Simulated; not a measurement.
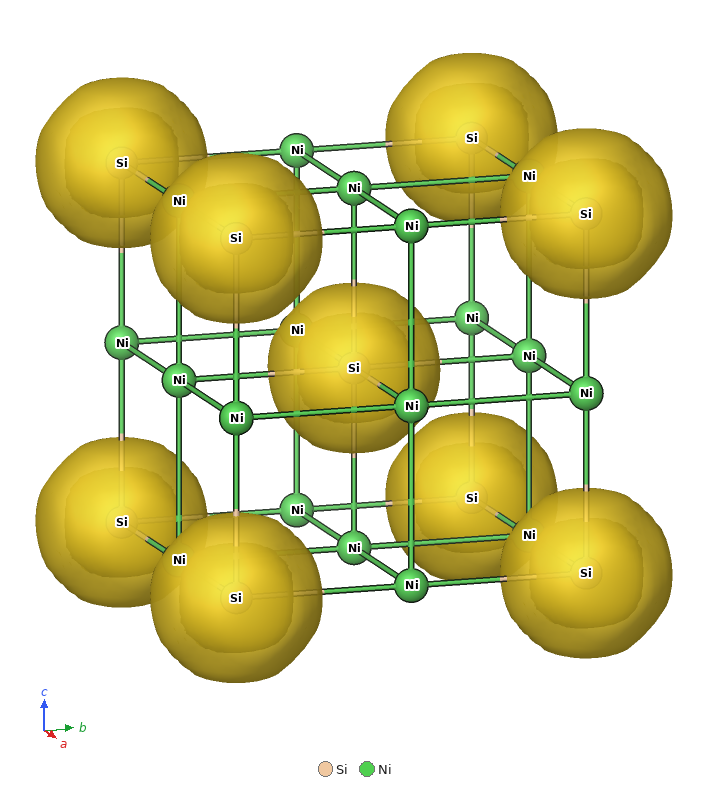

*SiNi₃. Isosurface of the ELF at 0.6 (yellow), seen slightly off an axis. Core shells and regions of very low density are left out. Sticks mark near contacts.*

Space group Im-3m; a structure generated by program, which may or may not match a known phase; computed without spin polarisation.

Theory: DFT PBE, scalar-relativistic, plane waves, PAW.

Core electrons are frozen (PAW), and the valence fields are smoothed inside the atomic spheres.

```
Si Ni
1.0
     4.66988    0.00000    0.00000
     0.00000    4.66988    0.00000
     0.00000    0.00000    4.66988
Si Ni
2 6
Direct
  0.00000 0.00000 0.00000
  0.50000 0.50000 0.50000
  0.50000 0.00000 0.00000
  0.00000 0.50000 0.50000
  0.00000 0.50000 0.00000
  0.50000 0.00000 0.50000
  0.00000 0.00000 0.50000
  0.50000 0.50000 0.00000
```

**What do the ELF domains correspond to?**

At this value the surface marks out two regions wrapped around Si (the valence shell of each), counted in one cell of 8 atoms. Any copies at cell faces, edges or corners count once.

Values along some short contacts:
Si–Ni (2.33 Å): the ELF peaks at about 0.70 in the valence shell of Si, 0.9 Å from its nucleus, and is about 0.45 at the midpoint. Ni–Ni (2.33 Å): the ELF is about 0.25 at the midpoint; no localised pair shows between them.

Cost: a run of the PBE cell relaxation behind this (4 atoms in its input) took 24 s (wall time) on one thread of Arm Neoverse V1, with a peak memory of 0.43 GiB. Command: `dft run input.yaml --threads 1 --pin off --max-ram 2560MiB --backend cpu --events-out ev --progress --plain --runs-dir out`. The host was shared, and the program was a development build.
